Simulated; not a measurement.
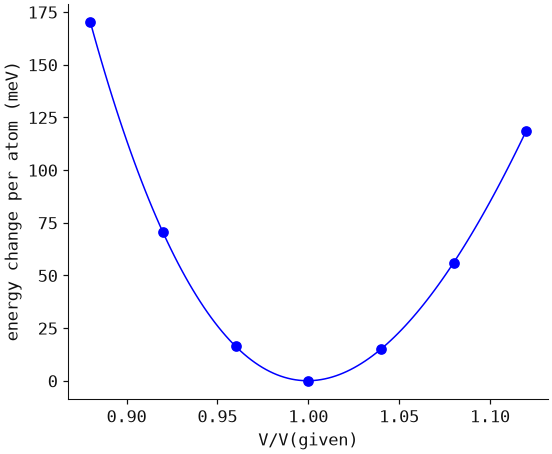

Plotted: energy change per atom against V/V(given) for Nb, space group P6_3/mmc (No. 194).

Structure:
```yaml
crystal:
  lattice:
    - [2.82946, 0.00000, 0.00000]
    - [-1.41473, 2.45038, 0.00000]
    - [0.00000, 0.00000, 10.40880]
  atoms:
    - { symbol: Nb, position: [0.00000, 0.00000, 0.00000] }
    - { symbol: Nb, position: [0.00000, 0.00000, 0.50000] }
    - { symbol: Nb, position: [0.33333, 0.66667, 0.25000] }
    - { symbol: Nb, position: [0.66667, 0.33333, 0.75000] }
```

Method: plane-wave DFT, scalar-relativistic PAW made under PBE with cores redone for the functional, no dispersion; the given relaxed cell is scaled uniformly, energy at zero smearing counts from the unscaled cell, pressure at the given Fermi-Dirac smearing is positive in compression. Level: PBEsol, no spin polarisation.

wave cutoff 420 eV; smearing width 0.1 eV; k mesh 14×14×4.

V(given) is 18.04 Å³/atom.

From this curve and the settings, what does the calculation give for the pressure at the same points?

The pressure falls from 28.04 GPa at V/V(given) 0.88 to −15.75 GPa at 1.12, and changes sign near 1.00.

```
V/V(given)  pressure (GPa)
      0.88           28.04
      0.92           16.93
      0.96            7.73
      1.00            0.11
      1.04           -6.21
      1.08          -11.43
      1.12          -15.75
```

Timing: 7 timed runs behind this (PBEsol equation of state; inputs of 4 atoms) took 4.2 to 6.2 s of wall time each (median 4.8 s), on 2 threads of Intel Xeon Platinum 8375C (Ice Lake). The hosts were shared, so the times are rough. The program was a development build.
